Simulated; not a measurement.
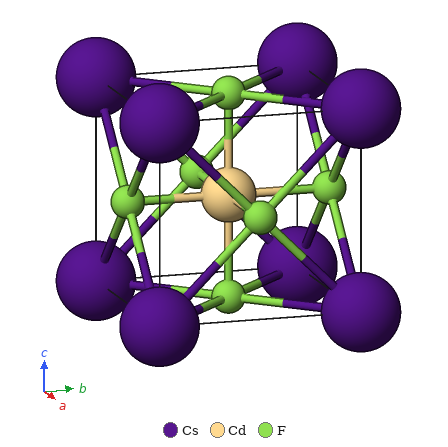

Shown here is a ball-and-stick view of the crystal, taken slightly off an axis. Thin lines show the unit cell, with boundary atoms drawn in all their periodic places.

CsCdF3, a = 4.476 Å, b = 4.476 Å, c = 4.432 Å, α = 90.00°, β = 90.00°, γ = 90.00°. Strictly the space group is P4/mmm (No. 123, within 0.01 Å). It is a distorted form of a primitive cubic structure, space group Pm-3m (No. 221) within 0.25 Å: cubic perovskite. The structure was taken from a structure type filled with these elements by a generator (whether the compound takes this form wasn't checked). The cell was then strained or its atoms displaced on purpose. A calculation with the program used it as input.

This one geometry was computed with an electronic-structure code (DFT, plane waves, PAW) at three levels of theory: HSE06, PBE and r2SCAN. It was relaxed with r2SCAN and then strained.

Question: Which level gives the highest pressure at this volume, and what does that say about its equilibrium volume?

Answer: Highest: PBE (3.8 GPa), which points to the largest equilibrium volume. Lowest, with the smallest volume: r2SCAN (0.7 GPa). Levels within 0.5 GPa of each other can't be told apart.

Question: How does the band gap change with the level of theory?

Answer: PBE: a gap of 3.39 eV, indirect; r2SCAN: a gap of 4.14 eV, indirect; HSE06: a gap of 5.41 eV, indirect.

Question: Collect the results in a table.

Answer:
| level | cutoff (eV) | k-mesh of the run's cell | gap (eV) | pressure (GPa) |
| --- | --- | --- | --- | --- |
| HSE06 | 420 | 4×4×4 | 5.41 | 1.9 |
| PBE | 420 | 6×6×6 | 3.39 | 3.8 |
| r2SCAN | 500 | 6×6×6 | 4.14 | 0.7 |

Gaps are taken on the k-mesh, the band path or extra points of each run.

Wall-clock times with 5 atoms in the input: PBE single point, 8.4 s; r2SCAN single point, 17 s; HSE06 single point, 2.6 min. They ran on 2 threads (processor not recorded). Launch command: `dft run input.yaml --threads 2 --pin off --max-ram 2211MiB --backend cpu --events-out ev --progress --plain --runs-dir out`. Each time covers all that its run computed. The program was a development build.
